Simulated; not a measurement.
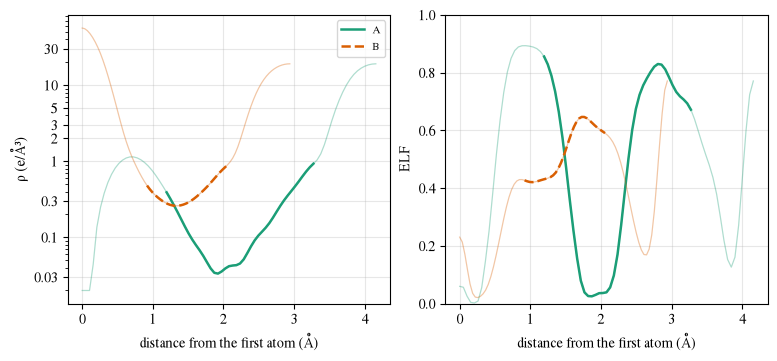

CsGeI$_{3}$. Valence pseudo-density and ELF along straight lines between neighbouring atoms. Thin, pale parts lie inside the atomic spheres.

Space group Pm-3m; a cell that goes back to a database of computed crystals (as listed there, or changed since), not necessarily the ambient phase; started from the CsInF3-225 prototype, which need not be the ambient phase.

Method: DFT, r2SCAN+rVV10, plane waves, PAW.

Core electrons are frozen (PAW), and the valence fields are smoothed inside the atomic spheres.

```
CELL_PARAMETERS angstrom
0.00000 5.87867 5.87867
5.87867 0.00000 5.87867
5.87867 5.87867 0.00000
ATOMIC_POSITIONS crystal
Cs 0.25000 0.25000 0.25000
Cs 0.75000 0.75000 0.75000
Ge 0.50000 0.50000 0.50000
Ge 0.00000 0.00000 0.00000
I 0.25000 0.25000 0.75000
I 0.25000 0.75000 0.75000
I 0.75000 0.75000 0.25000
I 0.25000 0.75000 0.25000
I 0.75000 0.25000 0.75000
I 0.75000 0.25000 0.25000
```

**Which curve belongs to which contact (Cs–I and Ge–I)? The first atom named is at distance zero.**

Curve A: Cs–I (4.16 Å): ρ at the midpoint is about 0.04 e/Å³; the ELF peaks at about 0.85 in the valence shell of I, 1.4 Å from its nucleus, and drops to about 0 between the two atoms: a closed-shell, largely ionic contact. Curve B: Ge–I (2.94 Å): ρ is about 0.28 e/Å³ halfway; the ELF is about 0.50 at the midpoint.

Cost: the r2SCAN+rVV10 single point behind this (10 atoms in its input) took 16 s on 4 threads of Intel Xeon 6975P-C (Granite Rapids), with a peak memory of 2.8 GiB. The command was `dft run input.yaml --threads 4 --pin off --max-ram 4608MiB --backend cpu --events-out ev --progress --plain --runs-dir out`. The host was shared, so the time is rough. The program was a development build.
